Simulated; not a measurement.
# NaI: band-structure calculation

- system: NaI (I4/mmm, 2 atoms in the cell)
- method: DFT, r2SCAN, plane waves, PAW, no spin polarisation

The structure was built on a prototype by a generator. The geometry comes from this level: r2SCAN (a point of a series of strains). It belongs to a series of runs on one base structure; here: epitaxial_xy strain +1.8%. Figures and captions count atoms from 1; the log counts them from 0 in places.

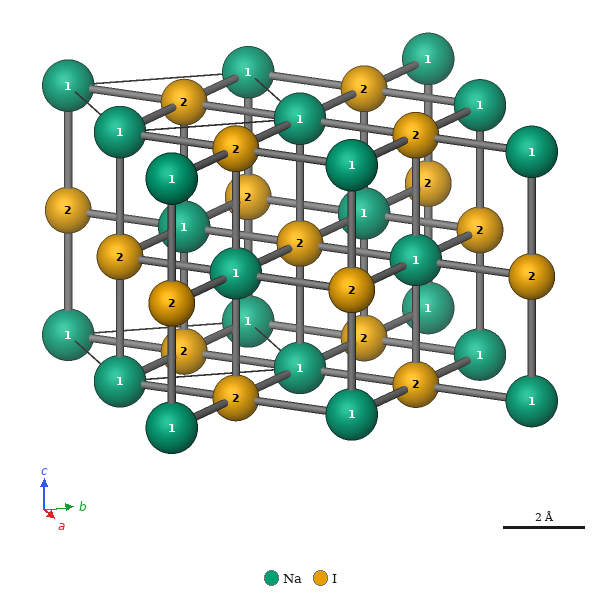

*The structure (ball-and-stick view of the cell 2 times as large as that of the calculation, set on its symmetry axes, repeated 2 × 2 × 1, seen slightly off an axis; atoms are numbered from 1 in the order of the input).*

**Input file**
```yaml
crystal:
  lattice:
    - [0.0, 3.2875325879, 3.2017386423]
    - [3.2875325879, 0.0, 3.2017386423]
    - [3.2875325879, 3.2875325879, 0.0]
  atoms:
    - { symbol: Na, position: [0.0, 0.0, 0.0] }
    - { symbol: I, position: [0.5, 0.5, 0.5] }
kpoints:
  mp_grid: { grid: [8, 8, 8] }
  band_path:
    path:
      - [0.0, 0.0, 0.0]
      - [0.5, 0.0, 0.5]
      - [0.625, 0.25, 0.625]
      - [0.375, 0.375, 0.75]
      - [0.5, 0.5, 0.5]
      - [0.5, 0.25, 0.75]
    npoints: 1
hamiltonian:
  xc: r2scan
scf:
  occupations: { method: fixed }
  n_extra_bands: 4
output:
  forces: true
  stress: true
  eigenvalues: true
  write_density: true
  write_potential: true
  elf: true
  volumetric_format: npy
```

Run on 4 threads of an x86-64 CPU, shared host.

Launch command:
```bash
dft run input.yaml --threads 4 --pin off --max-ram 3686MiB --backend cpu --events-out ev --progress --plain --runs-dir out
```

**The program's output**
```
scf.n_extra_bands = 4 over 13 filled bands (N_el = 26.0): the run solves 17 bands
Engine: dft, x86_64-unknown-linux-gnu
Pseudopotentials: kind: paw
Pseudopotential: Na, paw, valence charge 9, recommended cutoff 500 eV (meta_gga), Na.paw
Pseudopotential: I, paw, valence charge 17, recommended cutoff 500 eV (meta_gga), I.paw
Functional definition: r2SCAN
  parameter k0 = 0.174
  parameter k1 = 0.065
  parameter a1 = 4.9479
  exchange = r2scan_x(k0 = k0, k1 = k1, a1 = a1)
  correlation = r2scan_c
Crystal: 2 atoms, lattice volume = 69.208 Å³
Basis set: ecut = 500 eV, 1783 PW (Γ), exchange–correlation on 144×144×144 points (64 copies of the dense FFT grid, shifted against one another)
Bands: 17, of which v1, the nominal top of the filled ones, is band 13 counted from 1 (12 counted from 0)
Symmetry: 16 space group operations
Space group: I4/mmm (ITA 139), of the structure as read, at distance tolerance 4.1e-5 Å
k-points: 59 of 512
Non-local potential: Na, projectors of the file, l = 0: 3, l = 1: 2, l = 2: 1
Non-local potential: I, projectors of the file, l = 0: 2, l = 1: 2, l = 2: 2, l = 3: 2
PAW form: soft (Blöchl's): semilocal exchange-correlation on the pseudo side does not see the compensation charge
PAW frozen core: Na, regenerated for the run's functional (the file was generated under x = pbe(κ = 0.804, μ = 0.2195149727645171), c = pbe(β = 0.06672455060314922))
PAW frozen core: I, regenerated for the run's functional (the file was generated under x = pbe(κ = 0.804, μ = 0.2195149727645171), c = pbe(β = 0.06672455060314922))
PAW one-centre angular grid: Na, 302 points (default); XC on 339 of its mesh's 2595 points in the sphere
PAW one-centre angular grid: I, 590 points (default); XC on 160 Gauss nodes
Initial density: superposition of atomic densities (neutral atoms: chi_scale 0, normalization atom), corrected by the library's trained network
Initial wavefunctions: pseudopotential atomic-orbital guess
Functional: x = r2scan, c = r2scan; τ floored in thin density (d = 2e-4 eV/Å³)
SCF iter   1: F=—  HF=-9019.597725 eV  |F-HF|=—  |Δ(HF+E_count)|=         —  Δρ=5.17e-3  dr2=9.01e-3  dr2_τ=5.38e-4  ethr=1.77e-3  ⟨swp⟩=5.0  Hψ=4428  notcnv=0  defer=109
preconditioner: auto → none  [insulator: Δε(μ)=4.337 eV  Ē_g=11.286 eV  n_scr=14 (ndim 8)  ℏωp=12.6 eV  f_vac=0.078  ε∞_Penn≈2.3]
SCF iter   2: F=—  HF=-9019.599797 eV  |F-HF|=—  |Δ(HF+E_count)|=   2.07e-3  Δρ=1.07e-3  dr2=4.82e-4  dr2_τ=1.95e-4  ethr=3.47e-5  ⟨swp⟩=2.9  Hψ=2470  notcnv=0  defer=116
SCF iter   3: F=—  HF=-9019.600098 eV  |F-HF|=—  |Δ(HF+E_count)|=   3.01e-4  Δρ=3.20e-4  dr2=4.68e-5  dr2_τ=4.93e-6  ethr=1.86e-6  ⟨swp⟩=2.0  Hψ=1890  notcnv=0  defer=116
SCF iter   4: F=—  HF=-9019.600151 eV  |F-HF|=—  |Δ(HF+E_count)|=   5.34e-5  Δρ=1.02e-4  dr2=7.65e-6  dr2_τ=4.40e-7  ethr=1.80e-7  ⟨swp⟩=2.0  Hψ=1770  notcnv=0  defer=94
SCF iter   5: F=—  HF=-9019.600152 eV  |F-HF|=—  |Δ(HF+E_count)|=   9.55e-7  Δρ=1.86e-5  dr2=2.44e-7  dr2_τ=6.64e-9  ethr=2.94e-8  ⟨swp⟩=2.0  Hψ=1711  notcnv=0  defer=96
SCF iter   6: F=-9019.600152 eV  HF=-9019.600152 eV  |F-HF|=1.23e-9  |Δ(HF+E_count)|=   8.76e-8  Δρ=1.90e-6  dr2=2.16e-9  dr2_τ=7.88e-11  ethr=3.85e-10  ⟨swp⟩=11.7  Hψ=7684  notcnv=0
SCF 1 converged in 6 iterations: F = -9019.600152 eV  dr2 = 2.16e-9
  greatest PAW one-centre occupation: 1.000 electrons in one spin orbital (limit 2), on the Na atom at site 0 (counted from 0), in its partial waves of l = 0
NSCF: frozen V_eff on 6 k-points
SCF converged after 6 iterations
Free energy (F): -9019.600152 eV
Harris-Foulkes:  -9019.600152 eV  (|F-HF|=1.23e-9)
Internal energy: -9019.600152 eV  (E = F + TS)
E sigma→0 (E₀):  -9019.600152 eV
Fermi energy:    2.528117 eV
--- Per-component energies (eV) ---
  E_band       = -645.357598
  E_kinetic    = 309.506664
  E_local      = -3379.122953  (includes V_loc(G=0)·N_el)
  E_nonlocal   = 25.876382
  E_hartree    = 1531.249468
  E_xc         = -157.781177
  E_vxc        = -195.166860  (∫ρ·V_xc dr)
  E_paw        = -5107.420063  (= ΣΔE_a)
  E_vpaw       = -482.210843  (= ΣTr[D̂ρ^β])
  E_aug_tail   = -0.000029  (compensation charges beyond the density's cutoff)
  E_vtau       = 13.263908  (kinetic-family band-sum trace: ∫τ·v_τ [+ j·A + Jᵃ·Aᵃ] dr)
  E_ewald      = -2241.955229
  E_core_change = 0.046786  (= ΣΔE_core)
  E_smearing   = -0.000000  (= −TS)
  E_closure    = -0.000000  (closes the sum)
  Σ components = -9019.600152   (vs F -9019.600152, Δ=0.00e0)
--- Forces (eV/Å), atoms counted from 1 ---
  atom   1  Na     0.00000000     0.00000000     0.00000000
  atom   2  I      0.00000000     0.00000000    -0.00000000
  max |Σ_I F_I| component: 5.05e-29 eV/Å
--- Stress (GPa, compression-positive) ---
       -0.612888       0.000000       0.000000
        0.000000      -0.612888       0.000000
        0.000000       0.000000       0.045340
  P = ⅓ Tr σ = -0.3935 GPa (-3.935 kbar)
--- Band table (eV; the first three rows and the last of 59) ---
  k-point 0: bands = ["-50.2441", "-41.3643", "-41.3618", "-41.3589", "-41.3589", "-41.3574", "-20.6507", "-20.6507", "-20.6471", "-8.7697", "2.4935", "2.5281", "2.5281", "6.8856", "11.0020", "11.0020", "11.1707"]
  k-point 1: bands = ["-50.2441", "-41.3643", "-41.3617", "-41.3589", "-41.3589", "-41.3574", "-20.6512", "-20.6508", "-20.6474", "-8.7266", "2.0900", "2.4676", "2.4789", "7.3775", "10.6785", "11.1497", "11.2805"]
  k-point 2: bands = ["-50.2441", "-41.3643", "-41.3617", "-41.3588", "-41.3588", "-41.3574", "-20.6524", "-20.6509", "-20.6478", "-8.6189", "1.2874", "2.3656", "2.3776", "8.1078", "10.6431", "11.0102", "11.2267"]
  k-point 58: bands = ["-50.2440", "-41.3643", "-41.3616", "-41.3586", "-41.3586", "-41.3575", "-20.6523", "-20.6523", "-20.6507", "-8.3592", "0.6542", "1.7452", "1.7452", "7.6932", "8.5628", "13.2341", "14.5902"]
```

**File bands.tsv**
```
# k_distance	band_0	band_1	band_2	band_3	band_4	band_5	band_6	band_7	band_8	band_9	band_10	band_11	band_12	band_13	band_14	band_15	band_16
# fermi_ev = 2.528117
# lock_threshold_ev = 1e-6
# [0, 0, 0] at k_distance = 0.000000
# [0.5, 0, 0.5] at k_distance = 0.955608
# [0.625, 0.25, 0.625] at k_distance = 1.298023
# [0.375, 0.375, 0.75] at k_distance = 1.885854
# [0.5, 0.5, 0.5] at k_distance = 2.481541
# [0.5, 0.25, 0.75] at k_distance = 3.166371
# levels_relative_to = fermi_ev
# free_energy_ev = -9019.600152
# largest_residual_norms_ev = 5.264e-4 5.479e-4 4.977e-4 4.492e-4 4.555e-4 4.945e-4 8.154e-4 1.155e-3 1.167e-3 8.011e-4 1.027e-3 9.898e-4 1.084e-3 9.693e-4 1.345e-3 2.303e-3 1.363e-3
0.000000	-52.772221	-43.892414	-43.889868	-43.887001	-43.887001	-43.885558	-23.178827	-23.178827	-23.175265	-11.297823	-0.034633	0.000000	0.000000	4.357497	8.473839	8.473839	8.642542
0.955608	-52.772144	-43.892357	-43.889848	-43.887056	-43.886724	-43.885347	-23.182175	-23.180034	-23.176785	-10.912635	-1.880165	-0.773939	-0.670264	5.200745	6.109337	10.512803	11.949007
1.298023	-52.772140	-43.892376	-43.889840	-43.886970	-43.886771	-43.885385	-23.181605	-23.180547	-23.176906	-10.909961	-1.614130	-1.312800	-0.580987	5.894471	7.295041	9.262201	9.900404
1.885854	-52.772137	-43.892434	-43.889776	-43.886781	-43.886768	-43.885554	-23.181228	-23.179949	-23.178203	-10.896289	-1.617977	-1.302835	-0.637980	5.829564	7.182482	9.392435	9.878767
2.481541	-52.772151	-43.892413	-43.889843	-43.886890	-43.886855	-43.885465	-23.182617	-23.179171	-23.176178	-10.983986	-2.125063	-0.311356	-0.269500	5.678363	7.959226	8.175076	9.582165
3.166371	-52.772137	-43.892407	-43.889800	-43.886891	-43.886726	-43.885488	-23.181278	-23.180320	-23.177778	-10.893220	-1.403591	-1.396092	-0.876075	6.462652	7.961609	8.075679	8.548347
```

**File v_z.tsv**
```
# z_ang	v_es[eV]	v_tot[eV]
# format = dft-planar-average/11
# xc	r2scan
# density_cutoff_ev	2000
# datasets	Na=:simpson_from_first_knot:soft:shift=0	I=:simpson_from_first_knot:soft:shift=0
# lattice	0.000000000	3.287532588	3.201738642
# lattice	3.287532588	0.000000000	3.201738642
# lattice	3.287532588	3.287532588	0.000000000
# sites	2
# site	11	0.000000000	0.000000000	0.000000000
# site	53	3.287532588	3.287532588	3.201738642
0.000000	2.279743e0	-4.144343e0
0.129146	2.450547e0	-4.059297e0
0.258293	2.929620e0	-3.747842e0
0.387439	3.620269e0	-3.164726e0
0.516586	4.376429e0	-2.433529e0
0.645732	5.034146e0	-1.784996e0
0.774879	5.464811e0	-1.377649e0
0.904025	5.605610e0	-1.293919e0
1.033172	5.452362e0	-1.637466e0
1.162318	5.067529e0	-2.385208e0
1.291465	4.571629e0	-3.290483e0
1.420611	4.102632e0	-4.139818e0
1.549758	3.767048e0	-4.864488e0
1.678904	3.614035e0	-5.378762e0
1.808051	3.638660e0	-5.620355e0
1.937197	3.793419e0	-5.656393e0
2.066344	4.001230e0	-5.592755e0
2.195490	4.174104e0	-5.510490e0
2.324637	4.240893e0	-5.474105e0
2.453783	4.174104e0	-5.510490e0
2.582930	4.001230e0	-5.592755e0
2.712076	3.793419e0	-5.656393e0
2.841222	3.638660e0	-5.620355e0
2.970369	3.614035e0	-5.378762e0
3.099515	3.767048e0	-4.864488e0
3.228662	4.102632e0	-4.139818e0
3.357808	4.571629e0	-3.290483e0
3.486955	5.067529e0	-2.385208e0
3.616101	5.452362e0	-1.637466e0
3.745248	5.605610e0	-1.293919e0
3.874394	5.464811e0	-1.377649e0
4.003541	5.034146e0	-1.784996e0
4.132687	4.376429e0	-2.433529e0
4.261834	3.620269e0	-3.164726e0
4.390980	2.929620e0	-3.747842e0
4.520127	2.450547e0	-4.059297e0
```

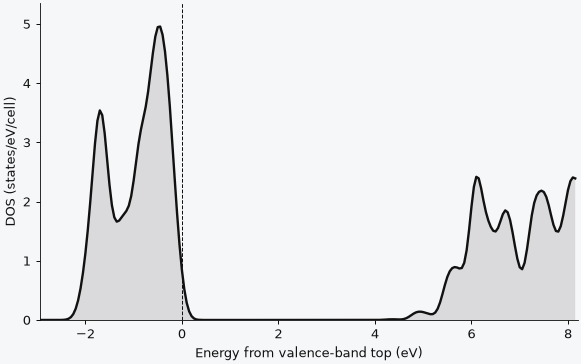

*Density of states (the curve is built from the levels of the k mesh with Gaussians 0.3 eV wide, which also blur the band edges), with energies from the valence-band top.*

There is a gap of 4.36 eV on the k-point mesh. Small ripples come from the finite k-point mesh.

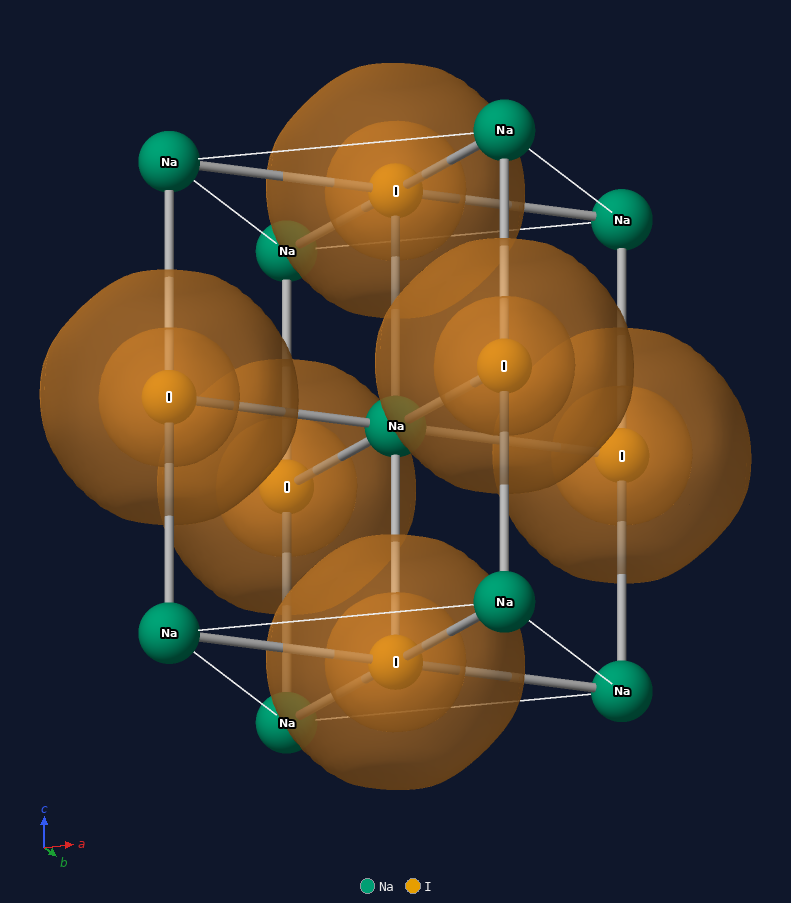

*Isosurface of the electron localisation function at 0.65 (orange), seen at an oblique angle. Core shells and regions of very low density are left out. Sticks mark near contacts. The outline is the cell set on symmetry axes.*

Along the contacts the grid gives the following. Na–I (3.20 Å): the ELF is about 0.70 at the midpoint, which marks a closed-shell, largely ionic contact. Na–I (3.29 Å): the ELF is about 0.70 at the midpoint, as expected for two separate closed shells. The plotted fields are those of the smooth pseudo-waves, so they aren't physical inside the PAW spheres.

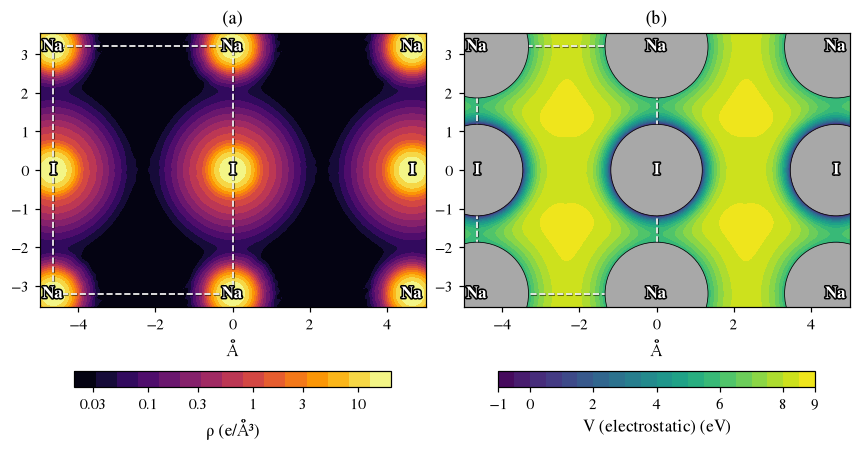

*(a) valence pseudo-density; (b) electrostatic potential (local pseudopotential plus Hartree) felt by an electron on the (100) plane of the conventional cell. Grey discs, where drawn, cover atomic cores.*

The plane passes through Na and I nuclei. Na–I (3.20 Å): the density is about 0.13 e/Å³ at the midpoint, with its minimum of 0.06 e/Å³ about 1.2 Å from Na. Away from the nuclei the density in this plane falls to 0.01 e/Å³ at its lowest. Outside the cores the potential energy rises away from the atoms and is highest about 2.8 Å from the nearest atoms; outside the discs it spans about 9 eV, and its zero is arbitrary.

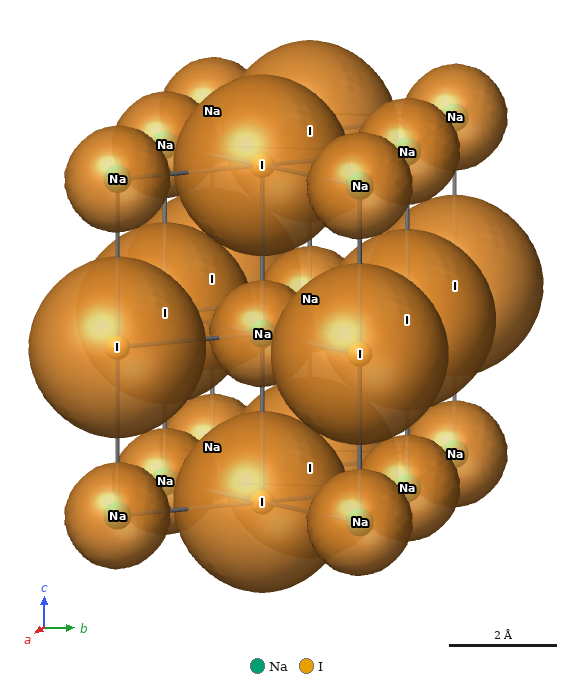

*Isosurface of the valence charge density (pseudo) at 0.1 e/Å³ (orange), seen slightly off an axis. Sticks mark near contacts. The outline is the cell set on symmetry axes.*

At this value the density breaks into separate islands; it holds about 95 % of the electrons treated as valence (semicore included). It is pinched off along the Na–I (3.20 Å) and Na–I (3.29 Å) contacts. On the grid the lowest density along these lines, outside the cores, is 0.06 e/Å³ (Na–I, 3.20 Å) and 0.05 e/Å³ (Na–I, 3.29 Å).

**Results in brief**

```json
{"quantity": "outcome", "value": "converged"}
{"quantity": "space group (tolerance 0.01 Å)", "value": "I4/mmm (139)"}
{"quantity": "electrons treated", "value": "26"}
{"quantity": "free energy", "value": "−9019.6002 eV"}
{"quantity": "Fermi energy", "value": "2.528 eV"}
{"quantity": "gap on the k-point mesh", "value": "4.36 eV"}
{"quantity": "pressure", "value": "−0.39 GPa"}
{"quantity": "largest force (length of the vector)", "value": "under 0.001 eV/Å"}
{"quantity": "wall time", "value": "6.3 s (CPU time 21 s)"}
{"quantity": "peak memory", "value": "0.62 GiB"}
```

**Remarks**

Spin-orbit coupling is left out, which matters for I.
